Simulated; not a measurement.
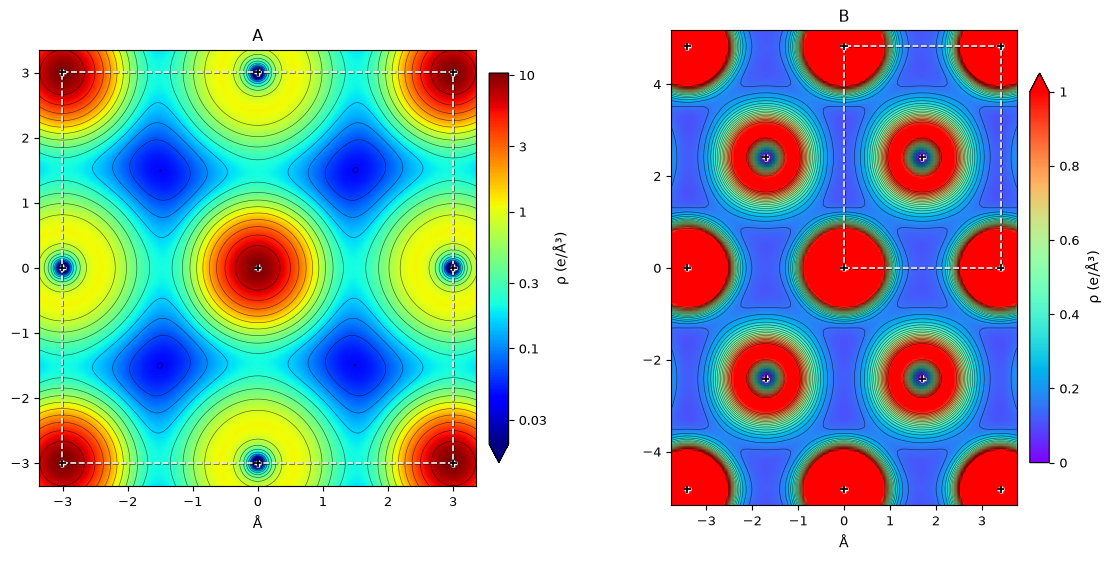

The valence charge density (pseudo) of 2 systems, each on a plane through atoms (crosses mark nuclei in the plane).

The calculation used DFT HSE06, scalar-relativistic, plane waves, PAW.

System 1: PbS, the (010) plane of the conventional cell. Space group Fm-3m; started from the rocksalt prototype.

System 2: YS, the (101̄) plane of the conventional cell. Space group Pm-3m; started from the CsCl prototype, which need not be the ambient phase; computed without spin polarisation.

Question: Which map belongs to which system?

Answer: Panel A is system 1, PbS: the plane holds Pb and S. Pb–S (3.00 Å): the density is about 0.21 e/Å³ at the midpoint. Panel B is system 2, YS: the plane holds Y and S. Y–S (2.95 Å): ρ is about 0.19 e/Å³ halfway.

Cost: of two timed runs behind this (HSE06 single point; inputs of 2 atoms), the shorter needed 18 s of wall time and the longer 20 s, on 2 threads of Arm Neoverse V2. The hosts were shared, and the program was a development build.
